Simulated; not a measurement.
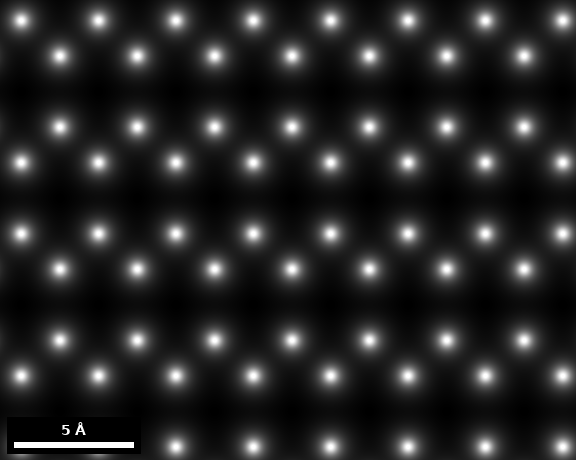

Projected-potential map of Hg (P6_3/mmc, No. 194) along [201]. Computed as the sum of neutral-atom potentials (tabulated electron scattering factors, B = 0.5 Å²) projected along the beam and smoothed by 0.25 Å; brighter is more positive. The display is stretched by a gamma of 0.6; percentages refer to the linear signal. Structure: the geometry relaxed with DFT, RPBE, plane waves (420 eV) with PAW, scalar-relativistic; the starting structure was generated, so it need not be a known form of this composition.

Interpret the image.

Answer. The columns repeat on a centred rectangular net of 3.24 × 8.92 Å (plane group c2mm). All columns are alike (Hg). The shortest distance between visible columns is 2.20 Å in projection. Along the beam the structure repeats every 13.25 Å (by the cell; the image doesn't show it).

What mean inner potential do neutral atoms give for this crystal?

Answer. About 5 V (the sum of the forward scattering factors over the cell volume; bonding usually lowers the true value).

Run time: the RPBE relaxation behind this (2 atoms in its input) took 74 s of wall time on 2 threads (processor not recorded). The program was a development build.
